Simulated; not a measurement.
**Sr$_{2}$CoWO$_{6}$: one change and its effect**

System: Sr$_{2}$CoWO$_{6}$ (I4/m, 10 atoms in the cell, total charge +2).
Method of run A: DFT, r2SCAN, plane waves, norm-conserving potentials, Ueff = 5 eV on Co d, no spin polarisation.

The structure is a generated one, with these elements put on the sites of a known structure type; it need not be a known phase. Text and figures count atoms from 1; the logs count them from 0 in places.

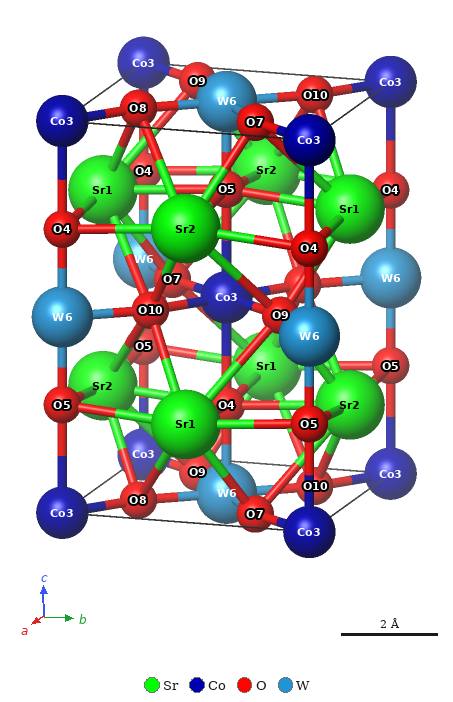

**Figure 1.** The input geometry (ball-and-stick view of the cell 2 times as large as that of the calculation, set on its symmetry axes, seen slightly off an axis; atoms are numbered from 1 in the order of the input).

Input file, run A:
```yaml
crystal:
  lattice:
    - [0.0, 5.44047054, 0.0]
    - [5.44047054, 0.0, 0.0]
    - [2.72023476, 2.72023476, -4.21663993]
  atoms:
    - { symbol: Sr, position: [0.75, 0.25, 0.5] }
    - { symbol: Sr, position: [0.25, 0.75, 0.5] }
    - { symbol: Co, position: [0.0, 0.0, 0.0] }
    - { symbol: O, position: [0.276, 0.276, 0.448] }
    - { symbol: O, position: [0.724, 0.724, 0.552] }
    - { symbol: W, position: [0.5, 0.5, 0.0] }
    - { symbol: O, position: [0.213, 0.289, 0.0] }
    - { symbol: O, position: [0.289, 0.787, 0.0] }
    - { symbol: O, position: [0.787, 0.711, 0.0] }
    - { symbol: O, position: [0.711, 0.213, 0.0] }
  symmetry: { tolerance: 0.0003 }
kpoints:
  mp_grid: { grid: [4, 4, 4], shift: [0, 0, 0] }
magnetization:
  spin_polarized: false
scf:
  occupations: { method: gaussian, width: 0.1436 }
hamiltonian:
  pseudopotentials: { kind: nc, accuracy: standard }
  xc: r2scan
  hubbard: { sites: [{ species: Co, l: d, u_eff: 5.0 }], double_counting: amf }
total_charge: 2
basis:
  ecutwfc: 500
output:
  forces: true
  stress: true
  eigenvalues: true
  write_density: true
  write_potential: true
  elf: true
  volumetric_format: npy
```

Launched with:
```bash
dft run input.yaml --threads 1 --pin off --max-ram 2560MiB --backend cpu --events-out ev --progress --plain --runs-dir out
```

Hardware: 1 thread of Intel Xeon (Sapphire Rapids), 64 GiB of memory available, shared host.

Output, shortened to warnings, some set-up lines, iterations and results (run A):
```
Warning: crystal.lattice misses the space group found at crystal.symmetry.tolerance 3.0e-4 in a digit that the deck types, which is why this is a warning: making the lattice exact moves one of its numbers by a whole unit of that number's last typed decimal, or more. The operation that it misses by the most changes a squared length by the fraction 3.42e-7. The run uses the lattice that is a …
Warning: basis.ecutwfc = 500 eV is below the records' recommended 1306.14654 eV, and the density's cutoff is lower with it unless basis.ecutrho_ratio is high enough to keep the records' density cutoff: compare with a run at a higher cutoff
Warning: hamiltonian.xc reads the kinetic-energy density τ on the library's norm-conserving files, and those of Sr, Co, O, W were made for PBE. This build holds files of Sr, O, W that were made for r²SCAN, which a deck under this functional can read where it names no table (hamiltonian.pseudopotentials.accuracy or source), types no xc_functional and has no exact exchange, max_exx_coeff or level …
Basis set: ecut = 500 eV, 3139 PW (Γ), exchange–correlation on 160×160×180 points (64 copies of the dense FFT grid, shifted against one another)
Symmetry: 8 space group operations
k-points: 14 of 64
Initial density: superposition of atomic densities (chi_scale 0.1, normalization cell, long waves of neutral atoms scaled as one to the charged cell's electrons under a Hubbard term (reshape's long-wave potential 0.01 eV rms, …
[...]
SCF iter   1: F=—  HF=-10869.279759 eV  |F-HF|=—  |Δ(HF+E_count)|=         —  Δρ=2.12e-1  dr2=2.35e1  dr2_τ=2.99e2  ethr=3.10e-3  ⟨swp⟩=8.4  Hψ=3762  notcnv=0  defer=23
SCF iter   2: F=—  HF=-10866.173709 eV  |F-HF|=—  |Δ(HF+E_count)|=    3.11e0  Δρ=1.23e-1  dr2=7.77e0  dr2_τ=1.34e1  ethr=3.10e-3  ⟨swp⟩=3.1  Hψ=1591  notcnv=0  defer=68
SCF iter   3: F=—  HF=-10866.758509 eV  |F-HF|=—  |Δ(HF+E_count)|=   5.85e-1  Δρ=8.60e-2  dr2=9.91e0  dr2_τ=2.52e1  ethr=3.10e-3  ⟨swp⟩=3.0  Hψ=1432  notcnv=0  defer=68
SCF iter   4: F=—  HF=-10866.102315 eV  |F-HF|=—  |Δ(HF+E_count)|=   6.56e-1  Δρ=3.05e-2  dr2=7.91e-1  dr2_τ=1.55e0  ethr=3.10e-3  ⟨swp⟩=2.9  Hψ=1167  notcnv=0  defer=70
SCF iter   5: F=—  HF=-10866.129977 eV  |F-HF|=—  |Δ(HF+E_count)|=   2.77e-2  Δρ=1.79e-2  dr2=2.77e-1  dr2_τ=2.40e-1  ethr=9.31e-4  ⟨swp⟩=2.2  Hψ=1390  notcnv=0  defer=69
[... 5 lines ...]
SCF iter  11: F=—  HF=-10866.102499 eV  |F-HF|=—  |Δ(HF+E_count)|=   3.79e-4  Δρ=7.59e-5  dr2=1.34e-6  dr2_τ=2.33e-6  ethr=2.49e-8  ⟨swp⟩=2.1  Hψ=1004  notcnv=0  defer=69
SCF iter  12: F=—  HF=-10866.102502 eV  |F-HF|=—  |Δ(HF+E_count)|=   2.76e-6  Δρ=2.60e-5  dr2=3.97e-7  dr2_τ=3.53e-7  ethr=1.58e-9  ⟨swp⟩=2.5  Hψ=1225  notcnv=0  defer=69
SCF iter  13: F=—  HF=-10866.102502 eV  |F-HF|=—  |Δ(HF+E_count)|=   2.29e-7  Δρ=7.39e-6  dr2=4.98e-8  dr2_τ=1.13e-7  ethr=1.18e-10  ⟨swp⟩=22.0  Hψ=7331  notcnv=0
SCF iter  14: F=-10866.102502 eV  HF=-10866.102502 eV  |F-HF|=5.22e-9  |Δ(HF+E_count)|=   4.25e-9  Δρ=2.29e-6  dr2=7.89e-9  dr2_τ=1.01e-8  ethr=5.86e-11  ⟨swp⟩=8.8  Hψ=4918  …
SCF 1 converged in 14 iterations: F = -10866.102502 eV  dr2 = 7.89e-9
SCF converged after 14 iterations
Free energy (F): -10866.102502 eV
Harris-Foulkes:  -10866.102502 eV  (|F-HF|=5.22e-9)
Internal energy: -10865.999241 eV  (E = F + TS)
E sigma→0 (E₀):  -10866.050872 eV
Entropy (-TS):   -0.103261 eV (-10.326 meV/atom)
Fermi energy:    9.149259 eV
--- Per-component energies (eV) ---
  E_band       = -879.832428
  E_kinetic    = 4353.471409
  E_local      = -8386.986571  (includes V_loc(G=0)·N_el)
  E_nonlocal   = -87.814596
  E_hartree    = 2637.611189
  E_xc         = -2429.336926
  E_vxc        = -2161.921837  (∫ρ·V_xc dr)
  E_hubbard    = -3.154211  (on-site DFT+U / exact-exchange correction)
  E_vhub       = -6.308435  (the Hubbard potential's part of the band-sum identity)
  E_vtau       = 134.508889  (kinetic-family band-sum trace: ∫τ·v_τ [+ j·A + Jᵃ·Aᵃ] dr)
  E_ewald      = -6949.789535
  E_smearing   = -0.103261  (= −TS)
  E_closure    = 0.000000  (closes the sum)
  E_deformation_potential = 39.718090  (in the stress; not in F)
  Σ components = -10866.102502   (vs F -10866.102502, Δ=0.00e0)
DFT+U double counting: amf (around mean field; hamiltonian.hubbard.double_counting)
--- Forces (eV/Å), atoms counted from 1 ---
  atom   1  Sr    -0.00000000    -0.00000000    -0.00000000
  atom   2  Sr     0.00000000     0.00000000     0.00000000
  atom   3  Co    -0.00000000     0.00000000     0.00000000
  atom   4  O     -0.00000011    -0.00000011    -1.78654542
  atom   5  O      0.00000011     0.00000011     1.78654542
  atom   6  W      0.00000000     0.00000000     0.00000000
  atom   7  O     -2.05394953    -1.09138613     0.00000019
  atom   8  O      1.09138613    -2.05394953     0.00000006
  atom   9  O      2.05394953     1.09138613    -0.00000019
  atom  10  O     -1.09138613     2.05394953    -0.00000006
  max |Σ_I F_I| component: 2.22e-16 eV/Å
--- Stress (GPa, compression-positive) ---
       -2.769625       0.000000       0.000000
        0.000000      -2.769625       0.000000
        0.000000       0.000000       4.093632
  P = ⅓ Tr σ = -0.4819 GPa (-4.819 kbar)
Occupation matrices written to [file]
```

The input of run B differs as follows (lines with − go, lines with + come):
```diff
-  hubbard: { sites: [{ species: Co, l: d, u_eff: 5.0 }], double_counting: amf }
```

What does this change do to the results?

The total energies belong to different models, so their difference says nothing on which is more stable or more accurate. The pressure goes from −0.48 to −2.20 GPa. The largest force goes from 2.326 to 3.015 eV/Å. The SCF takes 13 iterations against 14.

Output, shortened to warnings, some set-up lines, iterations and results (run B):
```
Warning: crystal.lattice misses the space group found at crystal.symmetry.tolerance 3.0e-4 in a digit that the deck types, which is why this is a warning: making the lattice exact moves one of its numbers by a whole unit of that number's last typed decimal, or more. The operation that it misses by the most changes a squared length by the fraction 3.42e-7. The run uses the lattice that is a …
Warning: basis.ecutwfc = 500 eV is below the records' recommended 1306.14654 eV, and the density's cutoff is lower with it unless basis.ecutrho_ratio is high enough to keep the records' density cutoff: compare with a run at a higher cutoff
Warning: hamiltonian.xc reads the kinetic-energy density τ on the library's norm-conserving files, and those of Sr, Co, O, W were made for PBE. This build holds files of Sr, O, W that were made for r²SCAN, which a deck under this functional can read where it names no table (hamiltonian.pseudopotentials.accuracy or source), types no xc_functional and has no exact exchange, max_exx_coeff or level …
Basis set: ecut = 500 eV, 3139 PW (Γ), exchange–correlation on 160×160×180 points (64 copies of the dense FFT grid, shifted against one another)
Symmetry: 8 space group operations
k-points: 14 of 64
Initial density: superposition of atomic densities (chi_scale 0.1, normalization cell, long waves kept (reshape's long-wave potential 0.01 eV rms))
[...]
SCF iter   1: F=—  HF=-10869.331454 eV  |F-HF|=—  |Δ(HF+E_count)|=         —  Δρ=2.12e-1  dr2=2.38e1  dr2_τ=2.99e2  ethr=3.10e-3  ⟨swp⟩=8.4  Hψ=3763  notcnv=0  defer=23
SCF iter   2: F=—  HF=-10865.269386 eV  |F-HF|=—  |Δ(HF+E_count)|=    4.06e0  Δρ=1.16e-1  dr2=7.25e0  dr2_τ=1.18e1  ethr=3.10e-3  ⟨swp⟩=3.1  Hψ=1592  notcnv=0  defer=68
SCF iter   3: F=—  HF=-10865.936080 eV  |F-HF|=—  |Δ(HF+E_count)|=   6.67e-1  Δρ=1.38e-1  dr2=2.74e1  dr2_τ=5.79e1  ethr=3.10e-3  ⟨swp⟩=3.0  Hψ=1467  notcnv=0  defer=68  …
SCF iter   4: F=—  HF=-10863.883055 eV  |F-HF|=—  |Δ(HF+E_count)|=    2.05e0  Δρ=3.18e-2  dr2=1.17e0  dr2_τ=2.53e0  ethr=3.10e-3  ⟨swp⟩=3.2  Hψ=1246  notcnv=0  defer=62
SCF iter   5: F=—  HF=-10863.788412 eV  |F-HF|=—  |Δ(HF+E_count)|=   9.46e-2  Δρ=1.05e-2  dr2=1.37e-1  dr2_τ=1.42e-1  ethr=1.37e-3  ⟨swp⟩=2.0  Hψ=1373  notcnv=0  defer=65
SCF iter   6: F=—  HF=-10863.768520 eV  |F-HF|=—  |Δ(HF+E_count)|=   1.99e-2  Δρ=7.16e-3  dr2=4.83e-2  dr2_τ=1.02e-1  ethr=1.61e-4  ⟨swp⟩=2.0  Hψ=1166  notcnv=0  defer=65
SCF iter   7: F=—  HF=-10863.766352 eV  |F-HF|=—  |Δ(HF+E_count)|=   2.17e-3  Δρ=2.88e-3  dr2=5.98e-3  dr2_τ=8.91e-3  ethr=5.68e-5  ⟨swp⟩=1.0  Hψ=672  notcnv=0  defer=65
SCF iter   8: F=—  HF=-10863.766762 eV  |F-HF|=—  |Δ(HF+E_count)|=   4.10e-4  Δρ=1.34e-3  dr2=2.57e-3  dr2_τ=4.28e-3  ethr=7.03e-6  ⟨swp⟩=2.0  Hψ=1235  notcnv=0  defer=65
SCF iter   9: F=—  HF=-10863.766679 eV  |F-HF|=—  |Δ(HF+E_count)|=   8.38e-5  Δρ=4.97e-4  dr2=3.41e-4  dr2_τ=1.04e-4  ethr=3.03e-6  ⟨swp⟩=1.0  Hψ=685  notcnv=0  defer=66
SCF iter  10: F=—  HF=-10863.766645 eV  |F-HF|=—  |Δ(HF+E_count)|=   3.36e-5  Δρ=1.22e-4  dr2=1.58e-5  dr2_τ=1.31e-5  ethr=4.02e-7  ⟨swp⟩=2.2  Hψ=786  notcnv=0  defer=67
SCF iter  11: F=—  HF=-10863.767020 eV  |F-HF|=—  |Δ(HF+E_count)|=   3.75e-4  Δρ=6.14e-5  dr2=4.02e-6  dr2_τ=3.65e-6  ethr=1.86e-8  ⟨swp⟩=2.3  Hψ=1150  notcnv=0  defer=67
SCF iter  12: F=—  HF=-10863.767020 eV  |F-HF|=—  |Δ(HF+E_count)|=   6.99e-8  Δρ=2.53e-5  dr2=8.26e-7  dr2_τ=1.28e-6  ethr=4.73e-9  ⟨swp⟩=2.4  Hψ=1118  notcnv=0  defer=67
SCF iter  13: F=-10863.767020 eV  HF=-10863.767020 eV  |F-HF|=9.83e-9  |Δ(HF+E_count)|=   4.82e-8  Δρ=3.94e-6  dr2=2.19e-8  dr2_τ=9.91e-9  ethr=1.18e-10  ⟨swp⟩=22.2  Hψ=7028  …
SCF 1 converged in 13 iterations: F = -10863.767020 eV  dr2 = 2.19e-8
SCF converged after 13 iterations
Free energy (F): -10863.767020 eV
Harris-Foulkes:  -10863.767020 eV  (|F-HF|=9.83e-9)
Internal energy: -10863.669506 eV  (E = F + TS)
E sigma→0 (E₀):  -10863.718263 eV
Entropy (-TS):   -0.097513 eV (-9.751 meV/atom)
Fermi energy:    9.504951 eV
--- Per-component energies (eV) ---
  E_band       = -869.068201
  E_kinetic    = 4352.378390
  E_local      = -8393.657335  (includes V_loc(G=0)·N_el)
  E_nonlocal   = -87.537336
  E_hartree    = 2642.935288
  E_xc         = -2427.998979
  E_vxc        = -2161.309055  (∫ρ·V_xc dr)
  E_vtau       = 135.185273  (kinetic-family band-sum trace: ∫τ·v_τ [+ j·A + Jᵃ·Aᵃ] dr)
  E_ewald      = -6949.789535
  E_smearing   = -0.097513  (= −TS)
  E_closure    = -0.000000  (closes the sum)
  E_deformation_potential = 39.718090  (in the stress; not in F)
  Σ components = -10863.767020   (vs F -10863.767020, Δ=0.00e0)
--- Forces (eV/Å), atoms counted from 1 ---
  atom   1  Sr    -0.00000000    -0.00000000    -0.00000000
  atom   2  Sr     0.00000000     0.00000000     0.00000000
  atom   3  Co     0.00000000    -0.00000000     0.00000000
  atom   4  O     -0.00000011    -0.00000011    -1.82418254
  atom   5  O      0.00000011     0.00000011     1.82418254
  atom   6  W     -0.00000000    -0.00000000     0.00000000
  atom   7  O     -2.54301463    -1.62000784     0.00000025
  atom   8  O      1.62000784    -2.54301463     0.00000006
  atom   9  O      2.54301463     1.62000784    -0.00000025
  atom  10  O     -1.62000784     2.54301463    -0.00000006
  max |Σ_I F_I| component: 8.88e-16 eV/Å
--- Stress (GPa, compression-positive) ---
       -6.276877       0.000000       0.000001
        0.000000      -6.276877       0.000001
        0.000001       0.000001       5.939966
  P = ⅓ Tr σ = -2.2046 GPa (-22.046 kbar)
```

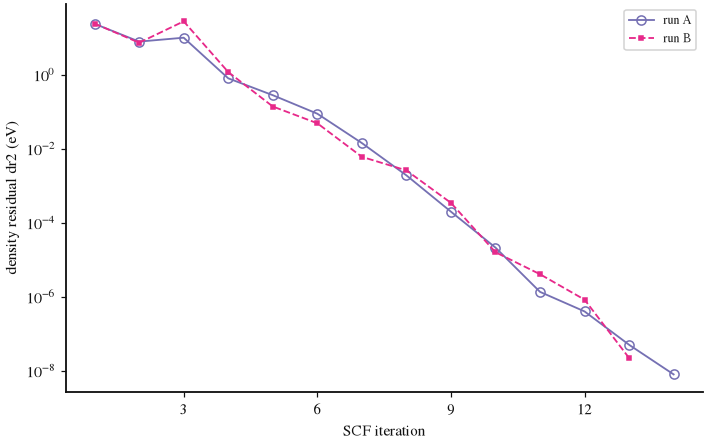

**Figure 2.** Convergence of the two runs: density residual dr2 against the SCF iteration. Run A takes 14 iterations in all, and run B takes 13.

The two runs side by side:

```tsv
quantity	run A	run B
outcome	converged	converged
free energy per atom (eV)	−1086.6103	−1086.3767
energy per atom, smearing taken to zero (eV)	−1086.6051	−1086.3718
pressure (GPa)	−0.48	−2.20
largest force (eV/Å)	2.326	3.015
SCF iterations	14	13
irreducible k-points	14	14
plane waves at Γ	3139	3139
wall time (shared host)	17 s	14 s
```

For both runs: Warnings: the cutoff is below the recommended one; the structure was made exactly symmetric. The run has no spin polarisation, so a magnetic state may lie lower. Spin–orbit coupling is left out, which matters for W.
